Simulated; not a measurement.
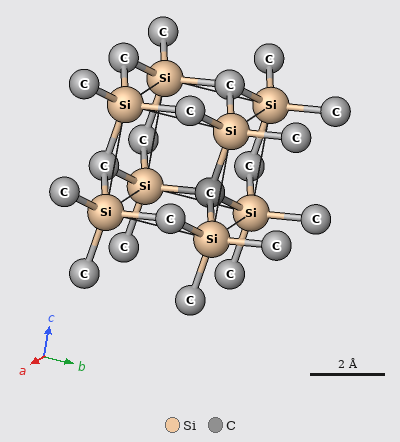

*The input geometry (ball-and-stick view of the reduced cell, seen slightly off an axis; neighbours outside the cell are drawn fainter).*

## Run report: SiC, band-structure calculation

System: SiC (I-4m2, 2 atoms in the cell).
Method: DFT, r2SCAN, plane waves, PAW, no spin polarisation.

The structure was built on a prototype by a generator. The geometry comes from this level: r2SCAN (a point of a series of strains). It belongs to a series of runs on one base structure; here: epitaxial_xy strain +0.4%.

**Input file**
```yaml
crystal:
  lattice:
    - [0.0, 2.1861111413, 2.1729972894]
    - [2.1861111413, 0.0, 2.1729972894]
    - [2.1861111413, 2.1861111413, 0.0]
  atoms:
    - { symbol: Si, position: [0.0, 0.0, 0.0] }
    - { symbol: C, position: [0.25, 0.25, 0.25] }
kpoints:
  mp_grid: { grid: [10, 10, 10] }
  band_path:
    path:
      - [0.0, 0.0, 0.0]
      - [-0.5, -0.5, 0.0]
      - [-0.375, -0.375, 0.25]
      - [-0.375, 0.0, 0.375]
      - [0.0, 0.0, 0.5]
      - [-0.5, -0.25, 0.25]
    npoints: 1
hamiltonian:
  xc: r2scan
scf:
  occupations: { method: fixed }
  n_extra_bands: 4
output:
  forces: true
  stress: true
  eigenvalues: true
```

Hardware: 4 threads of an Arm (aarch64) CPU, shared host.

**The program's output**
```
scf.n_extra_bands = 4 over 4 filled bands (N_el = 8.0): the run solves 8 bands
Engine: dft, aarch64-unknown-linux-gnu
Pseudopotentials: kind: paw
Pseudopotential: Si, paw, valence charge 4, recommended cutoff 500 eV (meta_gga), Si.paw
Pseudopotential: C, paw, valence charge 4, recommended cutoff 500 eV (meta_gga), C.paw
Functional definition: r2SCAN
  parameter k0 = 0.174
  parameter k1 = 0.065
  parameter a1 = 4.9479
  exchange = r2scan_x(k0 = k0, k1 = k1, a1 = a1)
  correlation = r2scan_c
Crystal: 2 atoms, lattice volume = 20.770 Å³
Basis set: ecut = 500 eV, 531 PW (Γ), exchange–correlation on 96×96×96 points (64 copies of the dense FFT grid, shifted against one another)
Bands: 8, of which v1, the nominal top of the filled ones, is band 4 counted from 1 (3 counted from 0)
Symmetry: 8 space group operations
Space group: I-4m2 (ITA 119), of the structure as read, at distance tolerance 2.7e-5 Å
k-points: 102 of 1000 (time reversal used)
Non-local potential: Si, projectors of the file, l = 0: 2, l = 1: 2, l = 2: 2
Non-local potential: C, projectors of the file, l = 0: 2, l = 1: 2, l = 2: 1
PAW form: soft (Blöchl's): semilocal exchange-correlation on the pseudo side does not see the compensation charge
PAW frozen core: Si, regenerated for the run's functional (the file was generated under x = pbe(κ = 0.804, μ = 0.2195149727645171), c = pbe(β = 0.06672455060314922))
PAW frozen core: C, regenerated for the run's functional (the file was generated under x = pbe(κ = 0.804, μ = 0.2195149727645171), c = pbe(β = 0.06672455060314922))
PAW one-centre angular grid: Si, 302 points (default); XC on 160 Gauss nodes
PAW one-centre angular grid: C, 302 points (default); XC on 239 of its mesh's 2573 points in the sphere
Initial density: superposition of atomic densities (neutral atoms: chi_scale 0, normalization atom), corrected by the library's trained network
Initial wavefunctions: pseudopotential atomic-orbital guess
Functional: x = r2scan, c = r2scan; τ floored in thin density (d = 2e-4 eV/Å³)
SCF iter   1: F=—  HF=-891.289298 eV  |F-HF|=—  |Δ(HF+E_count)|=         —  Δρ=5.85e-3  dr2=4.73e-3  dr2_τ=1.92e-1  ethr=1.77e-3  ⟨swp⟩=5.1  Hψ=5811  notcnv=0  defer=183
preconditioner: auto → none  [insulator: Δε(μ)=1.598 eV  Ē_g=14.962 eV  n_scr=0 (ndim 8)  ℏωp=23.0 eV  f_vac=0.000  ε∞_Penn≈3.4]
SCF iter   2: F=—  HF=-891.333145 eV  |F-HF|=—  |Δ(HF+E_count)|=   4.38e-2  Δρ=3.97e-3  dr2=1.77e-3  dr2_τ=3.42e-5  ethr=5.92e-5  ⟨swp⟩=2.0  Hψ=2253  notcnv=0  defer=199
SCF iter   3: F=—  HF=-891.333102 eV  |F-HF|=—  |Δ(HF+E_count)|=   4.38e-5  Δρ=1.11e-3  dr2=2.17e-4  dr2_τ=5.03e-6  ethr=2.22e-5  ⟨swp⟩=2.5  Hψ=1379  notcnv=0  defer=204
SCF iter   4: F=—  HF=-891.333125 eV  |F-HF|=—  |Δ(HF+E_count)|=   2.39e-5  Δρ=1.24e-4  dr2=2.68e-6  dr2_τ=6.44e-7  ethr=2.71e-6  ⟨swp⟩=2.3  Hψ=1399  notcnv=0  defer=204
SCF iter   5: F=—  HF=-891.333126 eV  |F-HF|=—  |Δ(HF+E_count)|=   1.22e-7  Δρ=5.35e-5  dr2=4.72e-7  dr2_τ=2.46e-8  ethr=3.35e-8  ⟨swp⟩=2.1  Hψ=1183  notcnv=0
SCF iter   6: F=-891.333126 eV  HF=-891.333126 eV  |F-HF|=1.14e-8  |Δ(HF+E_count)|=   6.88e-8  Δρ=2.34e-5  dr2=9.12e-8  dr2_τ=7.15e-10  ethr=1.25e-9  ⟨swp⟩=5.9  Hψ=4200  notcnv=0
SCF 1 converged in 6 iterations: F = -891.333126 eV  dr2 = 9.12e-8
  greatest PAW one-centre occupation: 0.658 electrons in one spin orbital (limit 2), on the C atom at site 1 (counted from 0), in its partial waves of l = 0
NSCF: frozen V_eff on 6 k-points
SCF converged after 6 iterations
Free energy (F): -891.333126 eV
Harris-Foulkes:  -891.333126 eV  (|F-HF|=1.14e-8)
Internal energy: -891.333126 eV  (E = F + TS)
E sigma→0 (E₀):  -891.333126 eV
Fermi energy:    9.342578 eV
--- Per-component energies (eV) ---
  E_band       = 25.172551
  E_kinetic    = 135.762128
  E_local      = -103.838129  (includes V_loc(G=0)·N_el)
  E_nonlocal   = 50.306213
  E_hartree    = 32.501635
  E_xc         = -101.264885
  E_vxc        = -118.509540  (∫ρ·V_xc dr)
  E_paw        = -620.270026  (= ΣΔE_a)
  E_vpaw       = -9.117704  (= ΣTr[D̂ρ^β])
  E_aug_tail   = 0.000008  (compensation charges beyond the density's cutoff)
  E_vtau       = 5.564341  (kinetic-family band-sum trace: ∫τ·v_τ [+ j·A + Jᵃ·Aᵃ] dr)
  E_ewald      = -284.428862
  E_core_change = -0.101207  (= ΣΔE_core)
  E_smearing   = -0.000000  (= −TS)
  E_closure    = 0.000000  (closes the sum)
  Σ components = -891.333126   (vs F -891.333126, Δ=0.00e0)
--- Forces (eV/Å), atoms counted from 1 ---
  atom   1  Si     0.00000000    -0.00000000     0.00000000
  atom   2  C     -0.00000000     0.00000000     0.00000000
  max |Σ_I F_I| component: 5.55e-17 eV/Å
--- Stress (GPa, compression-positive) ---
       -1.659552       0.000000      -0.000000
        0.000000      -1.659552       0.000000
        0.000000       0.000000      -0.000079
  P = ⅓ Tr σ = -1.1064 GPa (-11.064 kbar)
--- Band table (eV; the first three rows and the last of 102) ---
  k-point 0: bands = ["-6.8359", "9.3006", "9.3006", "9.3426", "16.0689", "17.1253", "17.1428", "17.1428"]
  k-point 1: bands = ["-6.6341", "8.2650", "9.1581", "9.1923", "16.3380", "17.3856", "17.3972", "17.4713"]
  k-point 2: bands = ["-6.0386", "6.0593", "8.8303", "8.8776", "16.0406", "17.7579", "17.7854", "18.8010"]
  k-point 101: bands = ["-1.7328", "1.3246", "5.9452", "5.9452", "10.9935", "14.0465", "24.3529", "24.3529"]
```

**File bands.tsv**
```
# k_distance	band_0	band_1	band_2	band_3	band_4	band_5	band_6	band_7
# fermi_ev = 9.342578
# lock_threshold_ev = 1e-6
# [0, 0, 0] at k_distance = 0.000000
# [-0.5, -0.5, 0] at k_distance = 1.445742
# [-0.375, -0.375, 0.25] at k_distance = 1.953822
# [-0.375, 0, 0.375] at k_distance = 2.834731
# [0, 0, 0.5] at k_distance = 3.715640
# [-0.5, -0.25, 0.25] at k_distance = 4.734872
# levels_relative_to = fermi_ev
# free_energy_ev = -891.333126
# largest_residual_norms_ev = 3.948e-4 5.813e-4 5.105e-4 7.935e-4 6.384e-4 9.800e-4 1.057e-3 7.852e-4
0.000000	-16.178495	-0.042009	-0.042009	0.000000	6.726301	7.782769	7.800245	7.800245
1.445742	-11.075354	-8.018000	-3.397427	-3.397427	1.650925	4.703915	15.010328	15.010328
1.953822	-11.102979	-7.488953	-5.724963	-2.780734	3.450311	8.274522	12.604127	13.357328
2.834731	-11.123736	-7.542477	-5.729994	-2.712614	3.526951	8.391699	12.625794	13.318414
3.715640	-12.567333	-8.827044	-1.170244	-1.094360	5.909221	7.651320	7.748207	10.885820
4.734872	-10.886914	-7.255888	-5.181271	-4.822599	5.653660	9.998330	10.107228	10.380660
```

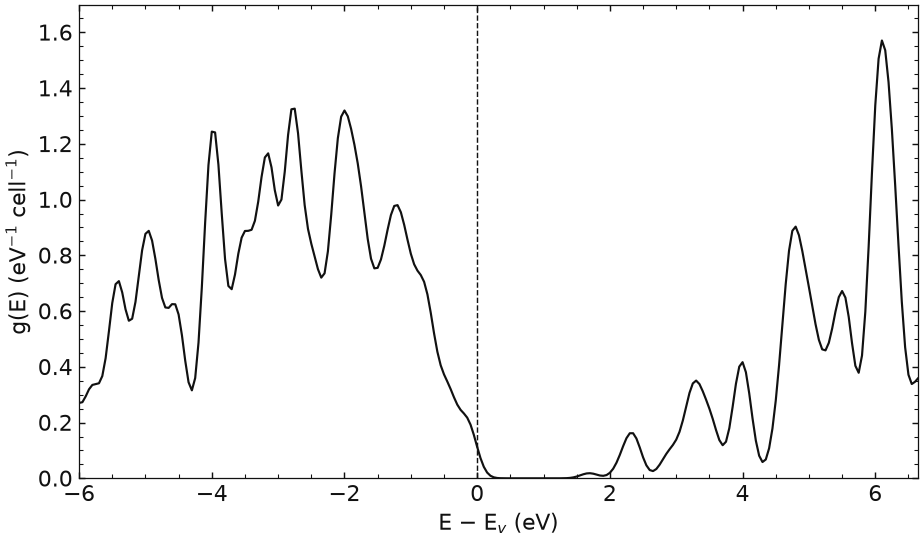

*Density of states (the curve is built from the levels of the k mesh with Gaussians 0.3 eV wide, which also blur the band edges), with energies from the valence-band top.*

There is a gap of 1.65 eV on the k-point mesh. Small ripples come from the finite k-point mesh.

**Summary**

```tsv
quantity	value
outcome	converged
space group (tolerance 0.01 Å)	I-4m2 (119)
electrons treated	8
free energy	−891.3331 eV
Fermi energy	9.343 eV
gap on the k-point mesh	1.65 eV
pressure	−1.11 GPa
largest force (length of the vector)	under 0.001 eV/Å
wall time	1.7 s (CPU time 6 s)
peak memory	0.36 GiB
```
